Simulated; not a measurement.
Input

```
crystal:
  lattice:
    - [4.6115, 2.6624507664, 6.647]
    - [-4.6115, 2.6624507664, 6.647]
    - [0.0, -5.3249015327, 6.647]
  atoms:
    - { symbol: Ga, position: [0.1218732296, 0.1218732296, 0.1218732296] }
    - { symbol: Ga, position: [0.6218732296, 0.6218732296, 0.6218732296] }
    - { symbol: Ga, position: [0.3598908255, 0.3598908255, 0.3598908255] }
    - { symbol: Ga, position: [0.8598908255, 0.8598908255, 0.8598908255] }
    - { symbol: H, position: [0.1930380977, 0.3260162924, 0.7161074099] }
    - { symbol: H, position: [0.7161074099, 0.1930380977, 0.3260162924] }
    - { symbol: H, position: [0.3260162924, 0.7161074099, 0.1930380977] }
    - { symbol: H, position: [0.2161074099, 0.8260162924, 0.6930380977] }
    - { symbol: H, position: [0.8260162924, 0.6930380977, 0.2161074099] }
    - { symbol: H, position: [0.6930380977, 0.2161074099, 0.8260162924] }
    - { symbol: H, position: [0.3871751744, 0.3521309256, 0.6590629722] }
    - { symbol: H, position: [0.6590629722, 0.3871751744, 0.3521309256] }
    - { symbol: H, position: [0.3521309256, 0.6590629722, 0.3871751744] }
    - { symbol: H, position: [0.1590629722, 0.8521309256, 0.8871751744] }
    - { symbol: H, position: [0.8521309256, 0.8871751744, 0.1590629722] }
    - { symbol: H, position: [0.8871751744, 0.1590629722, 0.8521309256] }
    - { symbol: Se, position: [0.4647011322, 0.9117971616, 0.8509290713] }
    - { symbol: Se, position: [0.8509290713, 0.4647011322, 0.9117971616] }
    - { symbol: Se, position: [0.9117971616, 0.8509290713, 0.4647011322] }
    - { symbol: Se, position: [0.3509290713, 0.4117971616, 0.9647011322] }
    - { symbol: Se, position: [0.4117971616, 0.9647011322, 0.3509290713] }
    - { symbol: Se, position: [0.9647011322, 0.3509290713, 0.4117971616] }
    - { symbol: O, position: [0.2604082998, 0.9092910787, 0.0250083609] }
    - { symbol: O, position: [0.0250083609, 0.2604082998, 0.9092910787] }
    - { symbol: O, position: [0.9092910787, 0.0250083609, 0.2604082998] }
    - { symbol: O, position: [0.5250083609, 0.4092910787, 0.7604082998] }
    - { symbol: O, position: [0.4092910787, 0.7604082998, 0.5250083609] }
    - { symbol: O, position: [0.7604082998, 0.5250083609, 0.4092910787] }
    - { symbol: O, position: [0.3369952685, 0.2074053692, 0.9863134859] }
    - { symbol: O, position: [0.9863134859, 0.3369952685, 0.2074053692] }
    - { symbol: O, position: [0.2074053692, 0.9863134859, 0.3369952685] }
    - { symbol: O, position: [0.4863134859, 0.7074053692, 0.8369952685] }
    - { symbol: O, position: [0.7074053692, 0.8369952685, 0.4863134859] }
    - { symbol: O, position: [0.8369952685, 0.4863134859, 0.7074053692] }
    - { symbol: O, position: [0.2880456021, 0.3768242509, 0.6130730531] }
    - { symbol: O, position: [0.6130730531, 0.2880456021, 0.3768242509] }
    - { symbol: O, position: [0.3768242509, 0.6130730531, 0.2880456021] }
    - { symbol: O, position: [0.1130730531, 0.8768242509, 0.7880456021] }
    - { symbol: O, position: [0.8768242509, 0.7880456021, 0.1130730531] }
    - { symbol: O, position: [0.7880456021, 0.1130730531, 0.8768242509] }
    - { symbol: O, position: [0.6132101304, 0.8422412187, 0.9723949228] }
    - { symbol: O, position: [0.9723949228, 0.6132101304, 0.8422412187] }
    - { symbol: O, position: [0.8422412187, 0.9723949228, 0.6132101304] }
    - { symbol: O, position: [0.4723949228, 0.3422412187, 0.1132101304] }
    - { symbol: O, position: [0.3422412187, 0.1132101304, 0.4723949228] }
    - { symbol: O, position: [0.1132101304, 0.4723949228, 0.3422412187] }
kpoints:
  mp_grid: { grid: [4, 4, 4] }
scf:
  occupations: { method: fermi_dirac, width: 0.02 }
hamiltonian:
  xc: r2scan
  pseudopotentials: { kind: paw }
output:
  forces: true
  stress: true
  populations: true
  efg:
    quadrupole_moments_barn: { Ga: 0.107, H: 0.00285783, O: -0.02558 }
    contact_densities: true
  write_density: true
  write_potential: true
  elf: true
  volumetric_format: npy
```

Command:

```sh
dft run input.yaml --threads 1 --pin off --max-ram 3072MiB --backend cpu --events-out ev --progress --plain --runs-dir out
```

Space group R3c; not relaxed (largest force 0.8 eV/Å); computed pressure about −3 GPa in this cell.

Theory: DFT, r2SCAN, plane-wave PAW, default files, scalar-relativistic.

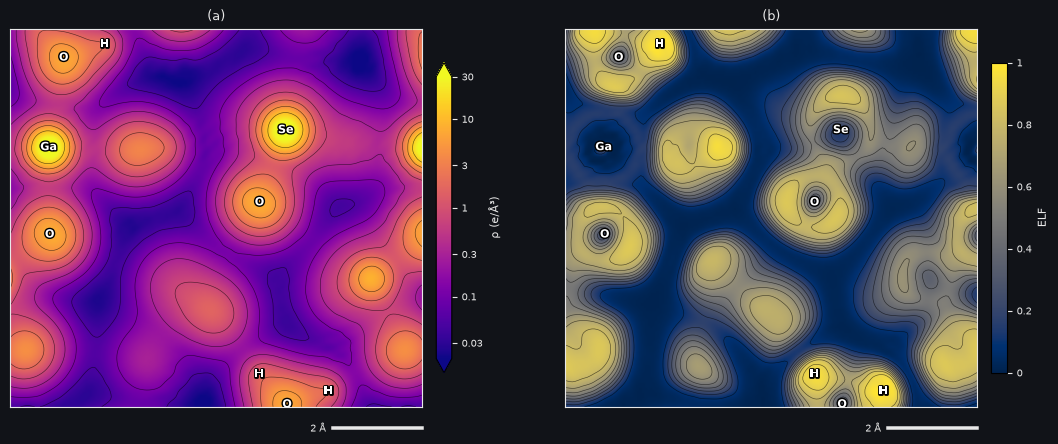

Ga$_{2}$H$_{6}$Se$_{3}$O$_{12}$. (a) valence electron density; (b) electron localisation function on the (100) plane of the calculation cell.

The density is the valence pseudo-density of a PAW calculation; it isn't the true density close to the nuclei.

Read the bonding off the picture.

Answer. Atoms in the plane: Ga, H, Se and O.
Atoms just off the plane (H, 0.3 Å away, Se, 0.4 Å away and O, 0.4 Å away) can leave unmarked features too.
O–H (0.98 Å): the density is about 3.7 e/Å³ at the midpoint; the ELF climbs to about 1 towards the hydrogen, as it does in any bond to H; a covalent bond by its length.
Se–O (1.72 Å): ρ is about 1.4 e/Å³ halfway; the ELF peaks at about 0.75 between the atoms; a shared but strongly polarised pair.
Ga–O (1.96 Å): the density is about 0.63 e/Å³ at the midpoint; the ELF peaks at about 0.85 in the valence shell of O, 0.6 Å from its nucleus, and is about 0.30 at the midpoint.
Between the atoms the lowest density in this plane is 0.02 e/Å³.
The ELF also peaks beside O and Se, away from the bonds: lone-pair regions.

Does the calculation make it a metal, or give it a gap?

Answer. It is gapped, with a Kohn–Sham gap of 4.9 eV at the computed k-points, an upper bound to the gap of this method.

Cost: the run behind this (46 atoms in its input) needed 6.2 min of wall time on one thread of Intel Xeon Platinum 8259CL (Skylake/Cascade Lake). The host was shared, so the time is rough. The program was a development build.
